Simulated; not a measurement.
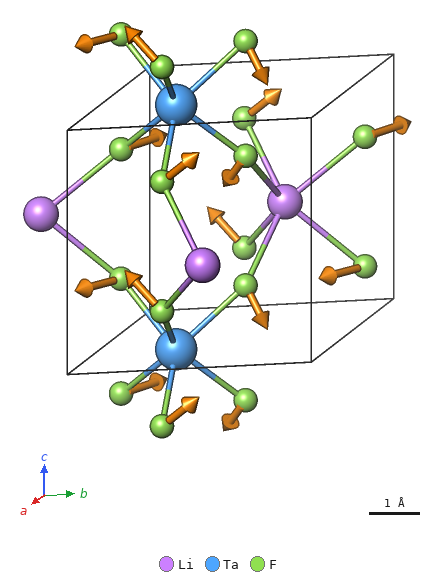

Normal modes of solid LiTaF$_{6}$ (a generated structure), at the zone centre. The optical levels lie at 33i (×2), 68, 131, 162, 180 (×2), 183 (×2), 251 (×2), 263, 316 (×2), 377, 493 (×2), 570 (×2), 575, 661 cm⁻¹. One mode is drawn. The orange arrows are the displacements of the atoms (eigenvector over the root of the mass), of arbitrary overall length and sign. The picture is a ball-and-stick view of the cell of the calculation, seen slightly off an axis.

All numbers below come from DFT PBE, scalar-relativistic, plane waves, PAW. Set-up: plane-wave cutoff 420 eV; k-point mesh 6 × 6 × 6; occupations fixed; no spin polarisation.

Frequencies are those without the non-analytic (LO–TO) term.

To which level does it belong?

Answer. The level at 180 cm⁻¹. This is the E″ mode (doubly degenerate; one member of the set is drawn), optical level 5 of 14, counted from below (1 lower level is imaginary, so the structure is unstable), Raman-active by symmetry. The Li and Ta atoms stay at rest; atoms of one kind move against one another, with no net shift of their sublattice.

Run time: the PBE phonon run behind this took 23 min of wall time on one thread of Arm Neoverse V1, with a peak memory of 1.8 GiB. Launch command: `dft run input.yaml --threads 1 --pin off --max-ram 2560MiB --backend cpu --events-out ev --progress --plain --runs-dir out`. The host was shared with other jobs. The program was a development build.
